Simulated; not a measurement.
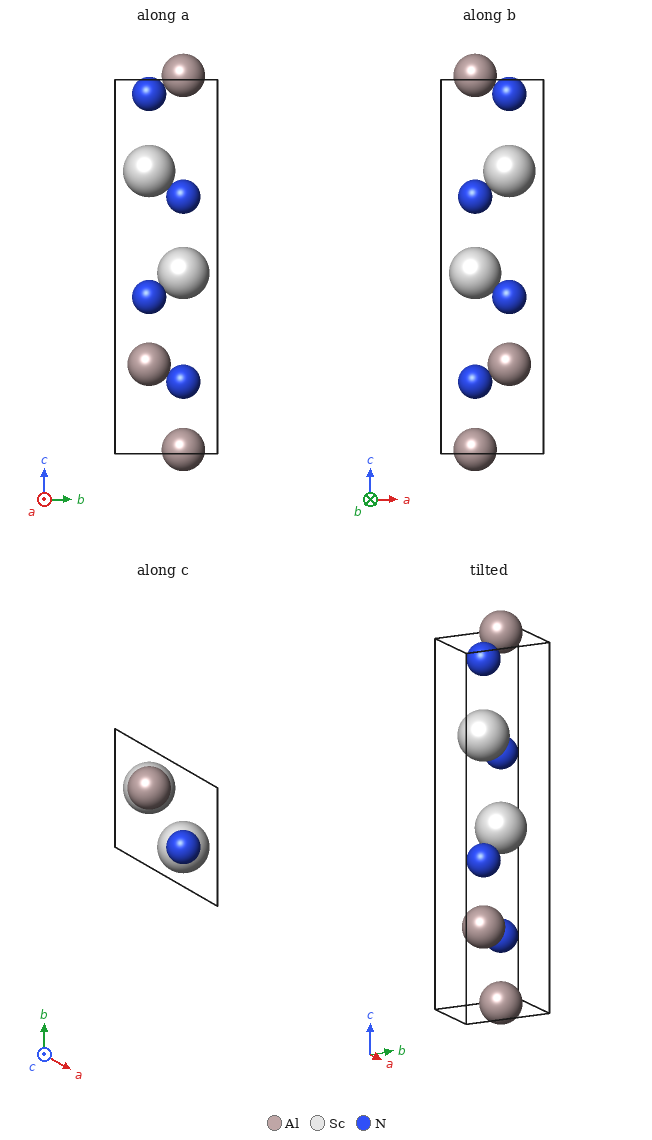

The image is a spheres-only drawing of a crystal, viewed along the a axis, along the b axis, along the c axis and slightly off an axis. The wireframe shows the conventional unit cell.

Lattice parameters: a = 3.3038 Å, b = 3.3038 Å, c = 10.4416 Å, α = 90.000°, β = 90.000°, γ = 120.000°.

Q: Express the structure as a CIF in P1 with every atom of the cell, with free fractional coordinates to two decimals.

A:
```cif
data_structure
_symmetry_space_group_name_H-M 'P 1'
_symmetry_Int_Tables_number 1
_cell_length_a 3.3038
_cell_length_b 3.3038
_cell_length_c 10.4416
_cell_angle_alpha 90.000
_cell_angle_beta 90.000
_cell_angle_gamma 120.000
_cell_volume 98.70
loop_
_atom_site_label
_atom_site_type_symbol
_atom_site_fract_x
_atom_site_fract_y
_atom_site_fract_z
_atom_site_occupancy
Al1 Al 0.3333 0.6667 0.01 1
Sc1 Sc 0.3333 0.6667 0.48 1
Al2 Al 0.6667 0.3333 0.24 1
Sc2 Sc 0.6667 0.3333 0.76 1
N1 N 0.3333 0.6667 0.19 1
N2 N 0.3333 0.6667 0.69 1
N3 N 0.6667 0.3333 0.42 1
N4 N 0.6667 0.3333 0.96 1
```

Origin of the cell: a structure type filled with these elements by a generator (whether the compound takes this form wasn't checked). Atoms and cell were optimised with DFT, r2SCAN, plane waves, PAW.

Cost: the r2SCAN relaxation behind this (8 atoms in its input) took 28 s of wall time on 4 threads of Arm Neoverse V2, with a peak memory of 0.61 GiB. Command: `dft run input.yaml --threads 4 --pin off --max-ram 6451MiB --backend cpu --events-out ev --progress --plain --runs-dir out`. The host was shared with other jobs. The program was a development build.
